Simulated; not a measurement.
## GaAs: 5 runs along one coordinate

System: GaAs (P4/mmm, 2 atoms in the cell).
Method: Kohn-Sham DFT of a periodic cell, PBE, built-in PAW, no spin polarisation.

The 5 runs differ only in the geometry, by an even scaling of the cell at fixed fractional positions. The structure was built on a prototype by a generator; it need not be a known phase.

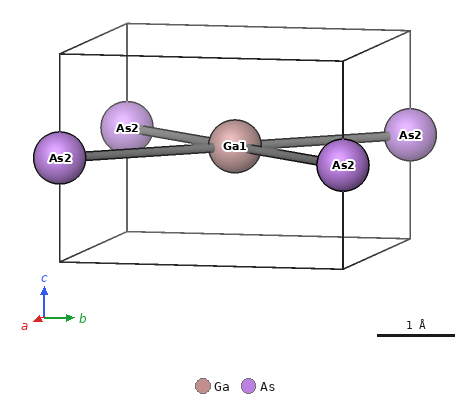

Figure 1. The structure of run 3 (ball-and-stick view of the cell of the calculation, seen slightly off an axis; atoms are numbered from 1 in the order of the input).

### Input of run 3
```yaml
crystal:
  lattice:
    - [3.81014, 0.0, 0.0]
    - [0.0, 3.81014, 0.0]
    - [0.0, 0.0, 2.73891]
  atoms:
    - { symbol: Ga, position: [0.5, 0.5, 0.5] }
    - { symbol: As, position: [0.0, 0.0, 0.5] }
hamiltonian:
  xc: pbe
  pseudopotentials: { kind: paw }
kpoints:
  mp_grid: { grid: [7, 7, 10] }
scf:
  occupations: { method: fermi_dirac, width: 0.05 }
output:
  forces: true
  stress: true
  eigenvalues: true
```

Command:
```bash
dft run input.yaml --threads 2 --pin off --max-ram 5632MiB --backend cpu --events-out ev --progress --plain --runs-dir out
```

Run 2 differs from it as follows:
```diff
-    - [3.81014, 0.0, 0.0]
-    - [0.0, 3.81014, 0.0]
-    - [0.0, 0.0, 2.73891]
+    - [3.7586453092, 0.0, 0.0]
+    - [0.0, 3.7586453092, 0.0]
+    - [0.0, 0.0, 2.701893165]
```

### Results, with one run withheld

| run | volume per atom (Å³) | free energy per atom, from the lowest run given (meV) | pressure (GPa) |
| --- | --- | --- | --- |
| 1 | 18.688 | 17.52 | 4.87 |
| 2 | 19.085 | ? | ? |
| 3 | 19.881 | 0.00 | 0.10 |
| 4 | 20.278 | 1.34 | −1.15 |
| 5 | 21.073 | 12.26 | −3.20 |

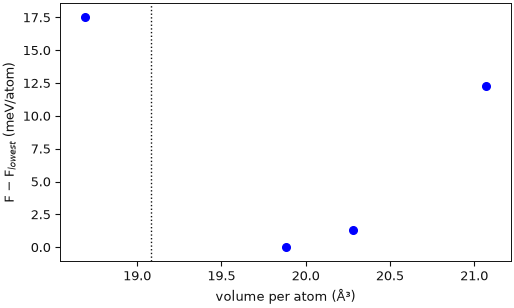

Figure 2. Free energy per atom of the runs given; the dotted line marks run 2.

Fit the runs given and predict run 2.

A quadratic polynomial in V^(−2/3) (the Birch–Murnaghan form), fitted to the 4 runs given, misses them by at most 0.07 meV per atom. With x = V^(−2/3) − 0.13595 Å⁻², it reads F = 0.047131 − 100.86 x + 4.9368e+05 x² (meV per atom). At run 2 it gives 7.83 meV per atom, and the run itself gives 7.66. The slope of the fit gives a pressure −dF/dV of 3.07 GPa there, and the run prints 3.10 GPa. The fit has its minimum at 19.927 Å³ per atom, where V d²F/dV² gives 65.3 GPa. Cell shape and fractional positions are held, so this is the stiffness under even scaling; the relaxed bulk modulus wasn't computed.

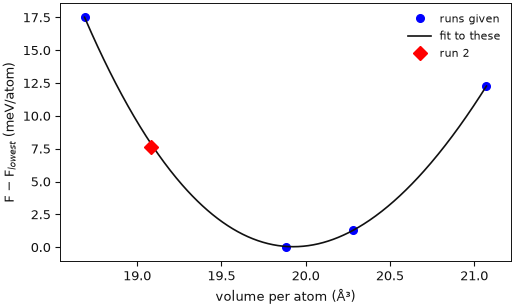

Figure 3. The fit and the withheld run.

### Output, shortened to warnings, some set-up lines, iterations and results (run 2)
```
Basis set: ecut = 420 eV, 745 PW (Γ), exchange–correlation on 54×54×40 points (8 copies of the dense FFT grid, shifted against one another)
Symmetry: 16 space group operations
k-points: 60 of 490
Initial density: superposition of atomic densities (neutral atoms: chi_scale 0, normalization atom), corrected by the library's trained network
[...]
SCF iter   1: F=—  HF=-8639.068589 eV  |F-HF|=—  |Δ(HF+E_count)|=         —  Δρ=1.84e-3  dr2=1.07e-3  ethr=1.77e-3  ⟨swp⟩=5.6  Hψ=4937  notcnv=0
SCF iter   2: F=—  HF=-8639.068096 eV  |F-HF|=—  |Δ(HF+E_count)|=   4.94e-4  Δρ=1.34e-3  dr2=5.67e-4  ethr=3.82e-6  ⟨swp⟩=1.4  Hψ=1636  notcnv=0
SCF iter   3: F=—  HF=-8639.068137 eV  |F-HF|=—  |Δ(HF+E_count)|=   4.14e-5  Δρ=6.93e-4  dr2=8.45e-5  ethr=2.02e-6  ⟨swp⟩=2.0  Hψ=1612  notcnv=0
SCF iter   4: F=—  HF=-8639.068032 eV  |F-HF|=—  |Δ(HF+E_count)|=   1.05e-4  Δρ=3.15e-4  dr2=1.34e-5  ethr=3.02e-7  ⟨swp⟩=2.2  Hψ=1772  notcnv=0
SCF iter   5: F=—  HF=-8639.068049 eV  |F-HF|=—  |Δ(HF+E_count)|=   1.66e-5  Δρ=7.37e-5  dr2=2.99e-6  ethr=4.79e-8  ⟨swp⟩=2.0  Hψ=1886  notcnv=0
SCF iter   6: F=—  HF=-8639.068049 eV  |F-HF|=—  |Δ(HF+E_count)|=   1.59e-7  Δρ=4.07e-5  dr2=5.71e-7  ethr=1.07e-8  ⟨swp⟩=2.0  Hψ=1924  notcnv=0
SCF iter   7: F=—  HF=-8639.068048 eV  |F-HF|=—  |Δ(HF+E_count)|=   3.04e-7  Δρ=2.13e-5  dr2=1.20e-7  ethr=2.04e-9  ⟨swp⟩=2.0  Hψ=1914  notcnv=0
SCF iter   8: F=-8639.068048 eV  HF=-8639.068048 eV  |F-HF|=2.61e-8  |Δ(HF+E_count)|=   3.83e-8  Δρ=8.99e-6  dr2=1.88e-8  ethr=3.57e-10  ⟨swp⟩=4.0  Hψ=3515  notcnv=0
SCF 1 converged in 8 iterations: F = -8639.068048 eV  dr2 = 1.88e-8
SCF converged after 8 iterations
Free energy (F): -8639.068048 eV
Harris-Foulkes:  -8639.068048 eV  (|F-HF|=2.61e-8)
Internal energy: -8639.061405 eV  (E = F + TS)
E sigma→0 (E₀):  -8639.064726 eV
Entropy (-TS):   -0.006644 eV (-3.322 meV/atom)
Fermi energy:    10.733630 eV
--- Per-component energies (eV) ---
  E_band       = -249.446792
  E_kinetic    = 218.437078
  E_local      = -3363.066178  (includes V_loc(G=0)·N_el)
  E_nonlocal   = -247.535784
  E_hartree    = 1727.861369
  E_xc         = -148.869573
  E_vxc        = -137.874622  (∫ρ·V_xc dr)
  E_paw        = -3821.602575  (= ΣΔE_a)
  E_vpaw       = -175.139532  (= ΣTr[D̂ρ^β])
  E_aug_tail   = -0.000126  (compensation charges beyond the density's cutoff)
  E_ewald      = -3004.285614
  E_smearing   = -0.006644  (= −TS)
  E_closure    = 0.000000  (closes the sum)
  Σ components = -8639.068048   (vs F -8639.068048, Δ=0.00e0)
--- Forces (eV/Å), atoms counted from 1 ---
  atom   1  Ga     0.00000000    -0.00000000    -0.00000000
  atom   2  As     0.00000000     0.00000000     0.00000000
  max |Σ_I F_I| component: 4.58e-29 eV/Å
--- Stress (GPa, compression-positive) ---
        4.795994       0.000000       0.000000
        0.000000       4.795994       0.000000
        0.000000       0.000000      -0.286808
  P = ⅓ Tr σ = 3.1017 GPa (31.017 kbar)
```
